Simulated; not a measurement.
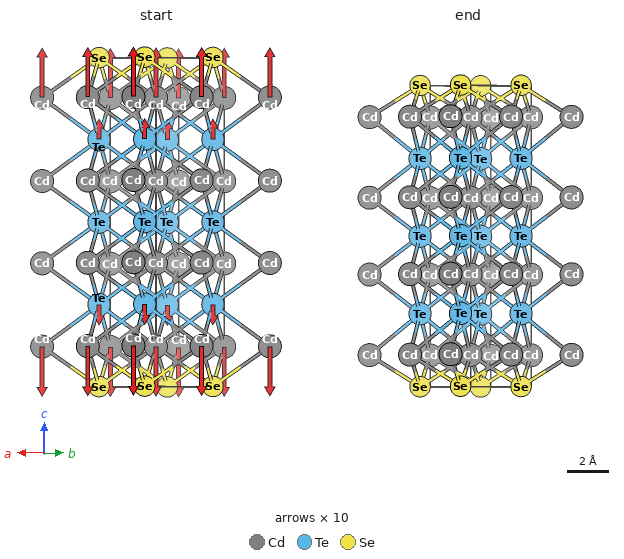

The structure of crystalline Cd4Te3Se (built on the Tl4Br3Cl-123 type type) before (left) and after (right) a relaxation, at one scale. The red arrows give the displacements (the part carried along by the change of the cell is left out), magnified 10 times.

The picture is a ball-and-stick view of the cell of the calculation, repeated 2 × 2 × 1 with one cell outlined, seen from a free direction.

Computed with DFT, PBEsol, plane waves, PAW.

Input
```yaml
crystal:
  lattice:
    - [4.0647452, 0.0, 0.0]
    - [0.0, 4.0647452, 0.0]
    - [0.0, 0.0, 16.29033166]
  atoms:
    - { symbol: Cd, position: [0.0, 0.0, 0.87836] }
    - { symbol: Cd, position: [0.0, 0.0, 0.12164] }
    - { symbol: Cd, position: [0.0, 0.0, 0.374923] }
    - { symbol: Cd, position: [0.0, 0.0, 0.625077] }
    - { symbol: Te, position: [0.5, 0.5, 0.249165] }
    - { symbol: Te, position: [0.5, 0.5, 0.5] }
    - { symbol: Te, position: [0.5, 0.5, 0.750835] }
    - { symbol: Se, position: [0.5, 0.5, 0.0] }
kpoints:
  mp_grid: { grid: [6, 6, 2] }
hamiltonian:
  xc: pbesol
scf:
  occupations: { method: fermi_dirac, width: 0.03 }
relax:
  f_tol: 0.01
  cell: {}
  max_steps: 120
```

Run as
```bash
dft run input.yaml --threads 4 --pin off --max-ram 4608MiB --backend cpu --events-out ev --progress --plain --runs-dir out
```

Question: What changed between the two?

Answer: Over 7 accepted moves (9 points after the start) the energy falls by 372 meV per atom. Largest force component: 0.24 eV/Å at the start, 0.00098 eV/Å at the end. The pressure goes from −8.46 to 0.01 GPa. The SCF was repeated twice at an unchanged geometry on a basis and grid sized afresh for the cell, which shifted the energy by 1.0 meV per atom at most. The largest moves relative to the cell, 0.25 Å, are those of Cd1 and Cd2. Cd2 goes along −c. Largest moves by element: Cd 0.25 Å, Te 0.10 Å. Se stays in place. The volume changes by −28.0 %, with a = b 4.065 → 3.605 Å (−11.3 %), c 16.290 → 14.915 Å (−8.4 %). Some distances before and after: Cd1–Se8 3.491 → 2.991 Å, Cd3–Te6 3.523 → 3.181 Å, Cd3–Te5 3.530 → 3.205 Å, Cd1–Te7 3.546 → 3.269 Å. The space group stays P4/mmm (No. 123). The run took 2.6 min on 4 threads of Intel(R) Xeon(R) Processor @ 2.50GHz (Skylake/Cascade Lake), with other jobs on the host, peak memory 1 GiB.
